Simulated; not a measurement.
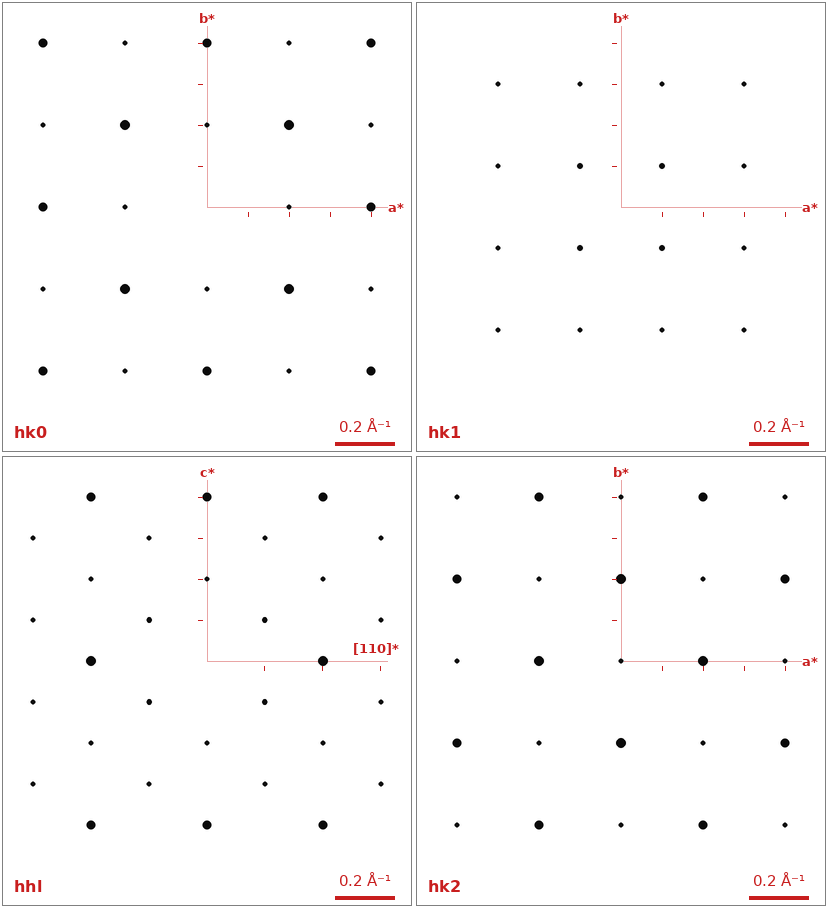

Four undistorted layers of reciprocal space, calculated for a single crystal (X-rays, kinematic |F|², B = 0.5 Å²). Tick marks count the reciprocal lattice steps of the conventional cell along each axis.

**What cell do the layers give?**

a* = 0.139, b* = 0.139, c* = 0.139 Å⁻¹; the cell is cubic with a = 7.18 Å.

**Which reflection conditions do the layers show?**

Reflections are present only under these conditions. hkl: h + k = 2n, h + l = 2n; hk0: h = 2n, k = 2n; hhl: h + l = 2n; h00: h = 2n. The lattice is face-centred (F).

**Which space groups fit?**

The intensities have Laue symmetry m-3m (the hk0 layer shows 4mm, hk1 shows 4mm). With these conditions the candidates are F432 (No. 209), F-43m (No. 216), Fm-3m (No. 225). Diffraction geometry alone does not choose among them; the structure has Fm-3m. The compound is LuBr3. Structure: the input geometry of an electronic-structure calculation (not necessarily at equilibrium); the starting structure was generated, so it need not be a known form of this composition.

The PBEsol single point behind this (4 atoms in its input) took 13 s on 4 threads of Arm Neoverse N1. Command: `dft run input.yaml --threads 4 --pin off --max-ram 4096MiB --backend cpu --events-out ev --progress --plain --runs-dir out`. The host was shared, and the program was a development build.
